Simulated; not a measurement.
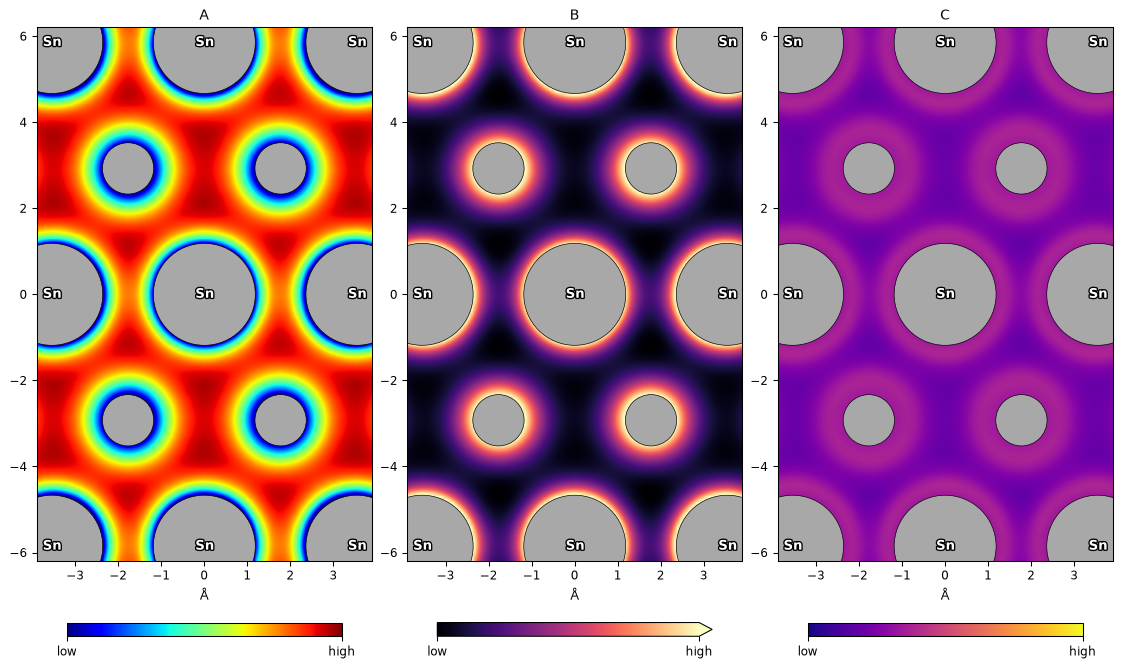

Sn: 3 fields on the (100) plane of the conventional cell, with unlabelled colour scales. Grey discs cover the atomic cores.

Space group P6₃/mmc; set up as Sn, dhcp; a generated structure, not necessarily the stable one; changed on purpose from its base cell (volume × 1.12); computed pressure about −4 GPa in this cell.

Level of theory: DFT, revPBE, plane waves (420 eV) with PAW, scalar-relativistic.

Which field does each panel show? The fields are: electron localisation function, electrostatic potential energy of an electron and valence pseudo-density.

Answer. Panel A: electrostatic potential energy of an electron (low next to the atoms, rising into the space between them). Panel B: valence pseudo-density. Panel C: electron localisation function. From the grid: Sn–Sn (3.55 Å): ρ is about 0.11 e/Å³ halfway; the ELF is about 0.30 at the midpoint: no localised pair shows between them.

Time and hardware: the revPBE equation of state behind this (4 atoms in its input) took 3.9 s of wall time on 2 threads (processor not recorded). The program was a development build.
